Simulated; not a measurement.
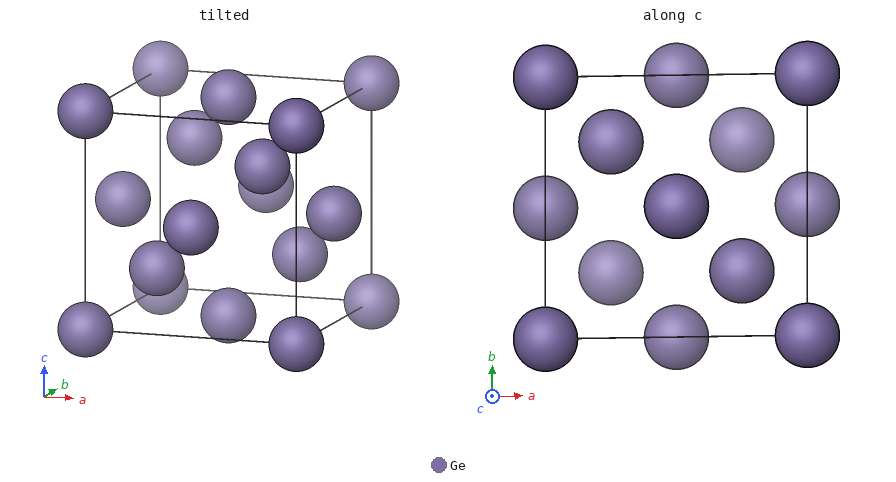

A spheres-only rendering, viewed slightly off an axis and along the c axis. One drawn cell (a repeat of the simulation cell) is framed, with atoms on its boundary repeated.

Ge, a = 5.674 Å, b = 5.674 Å, c = 5.674 Å, α = 90.00°, β = 90.00°, γ = 89.16°. Strictly the space group is Imma (No. 74, within 0.01 Å). It is a distorted form of a face-centred cubic structure, space group Fd-3m (No. 227) within 0.25 Å: diamond. The model was built from a structure type filled with this element by a generator (whether the element takes this form wasn't checked). The cell was then strained or its atoms displaced on purpose. A calculation with the program used it as input.

This one geometry was computed with an electronic-structure code (DFT, plane waves, PAW) at three levels of theory: r2SCAN, HSE06 and PBE. It was relaxed with r2SCAN and then strained.

Question: Which level gives the highest pressure at this volume, and what does that say about its equilibrium volume?

Answer: Highest: PBE (3.0 GPa), which points to the largest equilibrium volume. Lowest, with the smallest volume: r2SCAN (0.0 GPa) and HSE06 (0.4 GPa). Levels within 0.5 GPa of each other can't be told apart.

Question: How does the band gap change with the level of theory?

Answer: PBE: a gap of 0.06 eV, direct; r2SCAN: a gap of 0.29 eV, direct; HSE06: a gap of 0.63 eV, indirect.

Question: Collect the results in a table.

Answer:
| level | cutoff (eV) | k-mesh of the run's cell | gap (eV) | pressure (GPa) |
| --- | --- | --- | --- | --- |
| r2SCAN | 500 | 8×8×8 | 0.29 | 0.0 |
| HSE06 | 420 | 6×6×6 | 0.63 | 0.4 |
| PBE | 420 | 8×8×8 | 0.06 | 3.0 |

Gaps are taken on the k-mesh, the band path or extra points of each run.

Wall-clock times with 2 atoms in the input: PBE single point, 3 s; r2SCAN single point, 6 s; HSE06 single point, 88 s. They ran on 4 threads (processor not recorded). Launch command: `dft run input.yaml --threads 4 --pin off --max-ram 3686MiB --backend cpu --events-out ev --progress --plain --runs-dir out`. Each time covers all that its run computed. The program was a development build.
